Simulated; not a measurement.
Single-point calculation, with input and output: YbS (part 3 of 3)

Continued. System: YbS (slab, 10 atoms in the cell). Method: DFT, PBE, plane waves, PAW, no spin polarisation; cutoff 420 eV, 9×6×1 k-mesh, Gaussian smearing of 0.1 eV. Some settings of this run were made unusual or wrong on purpose.

### Log, continued
```
SCF iter  47: F=—  HF=-73503.598380 eV  |F-HF|=—  |Δ(HF+E_count)|=  2.91e-11  Δρ=2.42e-12  dr2=3.40e-20  ethr=9.19e-19 (applied; sched 1.00e-12)  p=0.000 e·Å  D=4.43e-14 V/Å  ΔV_dip=-0.00 eV  dr2_dipole=1.07e-22  V_vac-E_F(+/−)=2.52/2.52 eV  ⟨swp⟩=1.0  Hψ=1628  notcnv=0  defer=141
SCF iter  48: F=-73503.598380 eV  HF=-73503.598380 eV  |F-HF|=4.37e-11  |Δ(HF+E_count)|=  1.46e-11  Δρ=7.06e-13  dr2=2.87e-21  ethr=1.00e-12  p=0.000 e·Å  D=2.61e-14 V/Å  ΔV_dip=-0.00 eV  dr2_dipole=9.74e-23  V_vac-E_F(+/−)=2.52/2.52 eV  ⟨swp⟩=1.1  Hψ=3511  notcnv=0
SCF 1 converged in 48 iterations: F = -73503.598380 eV  dr2 = 2.87e-21
  greatest PAW one-centre occupation: 0.996 electrons in one spin orbital (limit 2), on the Yb atom at site 2 (counted from 0), in its partial waves of l = 0
```

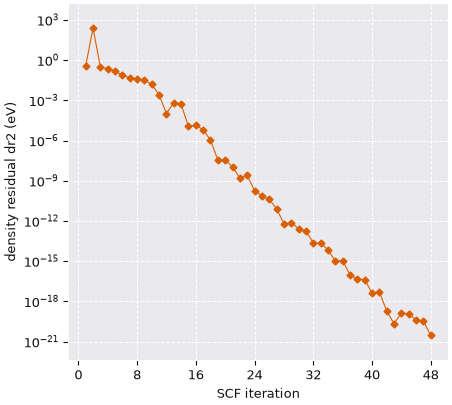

*Convergence of the self-consistent field: density residual dr2 against the SCF iteration.*

The residual falls unevenly and jumps up by a factor of two or more 3 times on the way down.

```
SCF converged after 48 iterations
Free energy (F): -73503.598380 eV
Harris-Foulkes:  -73503.598380 eV  (|F-HF|=4.37e-11)
Internal energy: -73503.569597 eV  (E = F + TS)
E sigma→0 (E₀):  -73503.583988 eV
Entropy (-TS):   -0.028784 eV (-2.878 meV/atom)
Fermi energy:    4.067280 eV
Dipole field:    D = -0.000000 V/Å  (p = -0.000000 e·Å, saw-weighted, corrected)
Work function:   Φ+ = 2.5152 eV   Φ− = 2.5153 eV
Levels:          The Fermi level and band energies are counted from a zero that moves with the ramp; work functions are not
--- Per-component energies (eV) ---
  E_band       = -897.026290
  E_kinetic    = 2319.617642
  E_local      = -148043.748853  (includes V_loc(G=0)·N_el)
  E_nonlocal   = 2891.423068
  E_hartree    = 71420.932643
  E_xc         = -1310.916235
  E_vxc        = -1465.710347  (∫ρ·V_xc dr)
  E_paw        = -39771.642733  (= ΣΔE_a)
  E_vpaw       = 559.526892  (= ΣTr[D̂ρ^β])
  E_aug_tail   = 0.000022  (compensation charges beyond the density's cutoff)
  E_efield     = 0.000000  (sawtooth field / dipole correction)
  E_vefield    = 0.000000  (∫n·V_field dr)
  E_ewald      = 38990.764849
  E_smearing   = -0.028784  (= −TS)
  E_closure    = 0.000000  (closes the sum)
  Σ components = -73503.598380   (vs F -73503.598380, Δ=0.00e0)
--- Forces (eV/Å), atoms counted from 1 ---
  atom   1  Yb     0.00000000     0.00000000     0.58642297
  atom   2  S      0.00000000     0.00000000    -0.02061896
  atom   3  Yb     0.00000000     0.00000000    -0.46480016
  atom   4  S      0.00000000     0.00000000    -0.29812419
  atom   5  Yb     0.00000000     0.00000000    -0.00000000
  atom   6  S      0.00000000     0.00000000     0.00000000
  atom   7  Yb     0.00000000     0.00000000     0.46480016
  atom   8  S      0.00000000     0.00000000     0.29812419
  atom   9  Yb     0.00000000     0.00000000    -0.58642297
  atom  10  S      0.00000000     0.00000000     0.02061896
  max |Σ_I F_I| component: 2.42e-12 eV/Å
--- Band table (eV; the first three rows and the last of 20) ---
  k-point 0: bands = ["-47.7317", "-47.7317", "-47.4176", "-47.3019", "-47.3007", "-20.3185", "-20.3122", "-20.2256", "-20.2255", "-20.0597", "-20.0581", "-19.9004", "-19.8906", "-19.8246", "-19.7526", "-19.7495", "-19.7179", "-19.6668", "-19.6351", "-19.6304", "-10.0647", "-9.6251", "-9.3778", "-8.5020", "-8.4739", "-1.2714", "-0.8017", "-0.5803", "-0.1931", "-0.1557", "0.0658", "0.3183", "0.5351", "0.6093", "0.7489", "1.1909", "1.3449", "1.3851", "1.8509", "1.9837", "3.5090", "3.5351", "3.6012", "3.6499", "3.6527", "3.6538", "3.6558", "3.6737", "3.6759", "3.6771", "3.6896", "3.7290", "3.7447", "3.7494", "3.7501", "3.7503", "3.7511", "3.7667", "3.7836", "3.7853", "3.7885", "3.7910", "3.7911", "3.8095", "3.8156", "3.8184", "3.8261", "3.8350", "3.8562", "3.8760", "3.8921", "3.8980", "3.9344", "3.9886", "4.0256", "4.0544", "4.2678", "4.5985", "5.4461", "5.8098", "5.9584", "6.1021", "6.1137", "6.1505", "6.5927", "6.6915", "6.6950", "6.8012", "7.0882", "7.0935"]
  k-point 1: bands = ["-47.7317", "-47.7317", "-47.4176", "-47.3019", "-47.3007", "-20.3204", "-20.3136", "-20.2254", "-20.2253", "-20.0620", "-20.0613", "-19.9083", "-19.8986", "-19.8234", "-19.7503", "-19.7475", "-19.7162", "-19.6652", "-19.6364", "-19.6305", "-9.9846", "-9.5662", "-9.3587", "-8.4581", "-8.4229", "-1.4407", "-1.0949", "-0.7359", "-0.3103", "-0.0752", "0.0468", "0.3105", "0.3175", "0.5662", "0.7754", "0.9511", "0.9519", "1.3742", "1.8174", "1.9415", "3.5372", "3.5498", "3.6286", "3.6498", "3.6526", "3.6530", "3.6542", "3.6756", "3.6770", "3.6773", "3.6866", "3.7216", "3.7339", "3.7373", "3.7390", "3.7434", "3.7445", "3.7527", "3.7664", "3.7698", "3.7780", "3.7971", "3.7990", "3.8066", "3.8142", "3.8200", "3.8317", "3.8318", "3.8481", "3.8568", "3.8835", "3.8841", "3.9221", "3.9397", "4.0201", "4.0413", "4.3941", "4.5575", "5.4925", "5.9160", "6.1430", "6.1725", "6.3141", "6.3600", "6.5981", "6.9562", "6.9886", "7.1642", "7.1706", "7.3728"]
  k-point 2: bands = ["-47.7317", "-47.7317", "-47.4175", "-47.3019", "-47.3007", "-20.3243", "-20.3163", "-20.2250", "-20.2249", "-20.0680", "-20.0670", "-19.9240", "-19.9084", "-19.8210", "-19.7668", "-19.7366", "-19.7028", "-19.6634", "-19.6391", "-19.6308", "-9.8006", "-9.4424", "-9.3392", "-8.3691", "-8.3164", "-1.7644", "-1.5230", "-1.0043", "-0.6785", "-0.2137", "0.0094", "0.0372", "0.3268", "0.3539", "0.4711", "0.6184", "0.9019", "1.3267", "1.7532", "1.8623", "3.5589", "3.5669", "3.6496", "3.6508", "3.6525", "3.6531", "3.6658", "3.6749", "3.6768", "3.6821", "3.6829", "3.7012", "3.7111", "3.7150", "3.7163", "3.7208", "3.7289", "3.7477", "3.7510", "3.7640", "3.7648", "3.7921", "3.7933", "3.8020", "3.8083", "3.8156", "3.8218", "3.8307", "3.8338", "3.8362", "3.8538", "3.8570", "3.8762", "3.9371", "3.9839", "4.0977", "4.5918", "4.6635", "5.6114", "5.6449", "6.5096", "6.6369", "6.7329", "6.9847", "7.2096", "7.2210", "7.3068", "7.3186", "7.4095", "7.5691"]
  k-point 19: bands = ["-47.7293", "-47.7293", "-47.4150", "-47.2995", "-47.2983", "-20.3444", "-20.3429", "-20.2952", "-20.2910", "-20.0643", "-20.0616", "-19.9852", "-19.9049", "-19.8663", "-19.7590", "-19.7446", "-19.7339", "-19.7201", "-19.7071", "-19.6473", "-9.3884", "-9.2844", "-9.1109", "-8.1221", "-8.1170", "-1.9218", "-1.7547", "-1.0964", "-0.9621", "-0.5169", "-0.2718", "-0.1657", "-0.0777", "-0.0640", "0.3133", "0.4035", "0.6019", "0.6385", "1.0938", "1.1247", "3.5774", "3.5832", "3.6167", "3.6177", "3.6662", "3.6710", "3.6759", "3.6810", "3.6811", "3.6839", "3.6923", "3.6934", "3.6948", "3.7149", "3.7171", "3.7176", "3.7253", "3.7512", "3.7531", "3.7573", "3.7618", "3.7686", "3.7715", "3.7851", "3.7940", "3.7956", "3.8068", "3.8075", "3.8145", "3.8205", "3.8319", "3.8335", "3.8388", "3.8401", "3.8502", "5.2669", "5.2673", "6.4436", "6.4806", "6.8137", "6.8503", "6.8635", "7.1024", "7.2191", "7.3096", "7.8198", "7.9617", "8.1716", "8.2806", "8.3697"]
```

The run was set up as follows.

### Input
```yaml
crystal:
  lattice:
    - [3.9470443146, 0.0, 0.0]
    - [0.0, 5.5819636011, 0.0]
    - [0.0, 0.0, 22.8940886293]
  atoms:
    - { symbol: Yb, position: [0.5, 0.0, 0.327595482] }
    - { symbol: S, position: [0.5, 0.5, 0.327595482] }
    - { symbol: Yb, position: [0.0, 0.5, 0.413797741] }
    - { symbol: S, position: [0.0, 0.0, 0.413797741] }
    - { symbol: Yb, position: [0.5, 0.0, 0.5] }
    - { symbol: S, position: [0.5, 0.5, 0.5] }
    - { symbol: Yb, position: [0.0, 0.5, 0.586202259] }
    - { symbol: S, position: [0.0, 0.0, 0.586202259] }
    - { symbol: Yb, position: [0.5, 0.0, 0.672404518] }
    - { symbol: S, position: [0.5, 0.5, 0.672404518] }
basis:
  ecutwfc: 420
kpoints:
  mp_grid: { grid: [9, 6, 1] }
hamiltonian:
  xc: pbe
scf:
  occupations: { method: gaussian, width: 0.1 }
  convergence: { dr2_threshold: 1.0e-20 }
  max_iter: 60
output:
  forces: true
  eigenvalues: true
efield:
  axis: 3
  dipole_correction: true
  ramp_width: 0.04
```

Command:
```bash
dft run input.yaml --threads 2 --pin off --max-ram 5632MiB --backend cpu --events-out ev --progress --plain --runs-dir out
```

### Outcome

| quantity | value |
| --- | --- |
| outcome | converged |
| electrons treated | 150 |
| free energy | −73503.5984 eV |
| Fermi energy | 4.067 eV |
| gap on the k-point mesh | none (metallic) |
| largest force (length of the vector) | 0.586 eV/Å |
| hardware | 2 threads of Arm Neoverse V1, 24 GiB of memory available, shared host |
| wall time | 3.6 min (CPU time 7.2 min) |
| peak memory | 1.1 GiB |

### Notes

The input was spoiled on purpose: an extremely tight threshold (`scf.convergence.dr2_threshold`). The threshold was met all the same, at the cost of more iterations.
